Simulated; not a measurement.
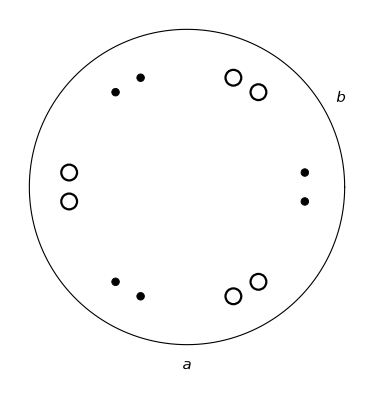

Stereographic projection: filled dots lie in the upper hemisphere, open rings in the lower. The c axis points at the viewer. The poles are all faces of one general form. Computed from the symmetry operations of a computed or model structure of composition BiPd, which need not be its known form.

Question: Name the crystal class.

Answer: -3m (D3d), order 12, trigonal system: one threefold axis, three twofold axes, three mirror planes, an inversion centre.

Question: Which physical properties does it allow?

Answer: It is centrosymmetric, so neither piezoelectric nor pyroelectric; it is not chiral.

A run of the PBEsol cell relaxation behind this took 5.2 min of wall time on one thread of Intel Xeon Platinum 8488C (Sapphire Rapids). Shared host; development build.
